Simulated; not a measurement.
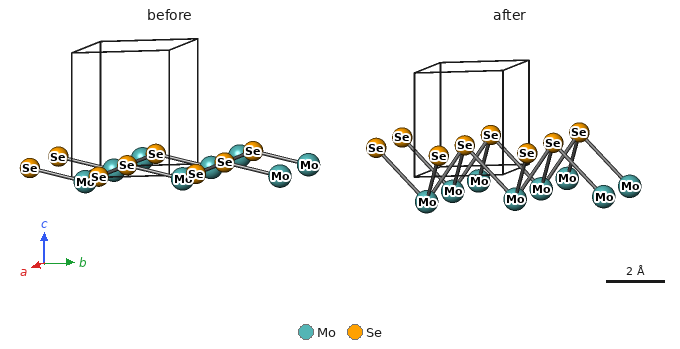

The structure of solid MoSe (a generated structure, set up in P3m1) before (left) and after (right) a relaxation, at one scale.

Style: ball-and-stick. Shown: the cell of the calculation, repeated 2 × 2 × 1 with one cell outlined, slightly off an axis.

The run lets cell and atoms move.

Method: Kohn-Sham DFT of a periodic cell, PBEsol with D4, built-in PAW.

The input:
```yaml
crystal:
  lattice:
    - [3.47066859, 0.0, 0.0]
    - [-1.7353343, 3.00568717, 0.0]
    - [0.0, 0.0, 4.37279534]
  atoms:
    - { symbol: Mo, position: [0.66666667, 0.33333333, 0.02544455] }
    - { symbol: Se, position: [0.33333333, 0.66666667, 0.11843047] }
hamiltonian:
  xc: pbesol
  pseudopotentials: { kind: paw }
  dispersion: d4
kpoints:
  mp_grid: { grid: [9, 9, 6] }
scf:
  occupations: { method: fermi_dirac, width: 0.05 }
output:
  forces: true
  stress: true
  eigenvalues: true
  write_density: true
  write_potential: true
  elf: true
  volumetric_format: npy
relax:
  f_tol: 0.01
  max_steps: 40
  cell: { stress_tol: 0.05 }
```

Run as
```bash
dft run input.yaml --threads 2 --pin off --max-ram 5632MiB --backend cpu --events-out ev --progress --plain --runs-dir out
```

Summarise the run.

Over 16 accepted moves (19 points after the start) the energy falls by 6.497 eV per cell of the calculation. The largest force component goes from 5.9 to under 0.0001 eV/Å. Pressure: 63.40 GPa at the start and 0.00 GPa at the end. The line search rejected the trial step at point 8 of the run, counted from 0. The SCF was repeated twice at an unchanged geometry on a basis and grid sized afresh for the cell, which shifted the energy by 1.5 meV per cell of the calculation at most. The largest moves relative to the cell, 0.74 Å, are those of Mo and Se atoms. Largest moves by element: Mo 0.74 Å, Se 0.74 Å. The drawn cell changes as follows: a = b 3.471 → 3.157 Å (−9.0 %), c 4.373 → 3.636 Å (−16.8 %); the volume changes by −31.2 %. Some distances before and after: Mo–Se 4.444 → 2.574 Å, Mo–Se 2.045 → 2.574 Å, Se–Se 3.471 → 3.157 Å. New near contacts form: Mo–Se (4.44 → 2.57 Å). Bond angles that change, for instance: Mo–Se–Mo 116.1° → 75.6°, Se–Mo–Se 116.1° → 75.6°. The space group (tolerance 0.01 Å) goes from P3m1 (No. 156) to P-6m2 (No. 187).

The PBEsol+D4 cell relaxation behind this (2 atoms in its input) needed 1.9 min (wall time) on 2 threads of Intel Xeon at 2.5 GHz (Skylake/Cascade Lake), with a peak memory of 0.43 GiB. The host was shared, and the program was a development build.
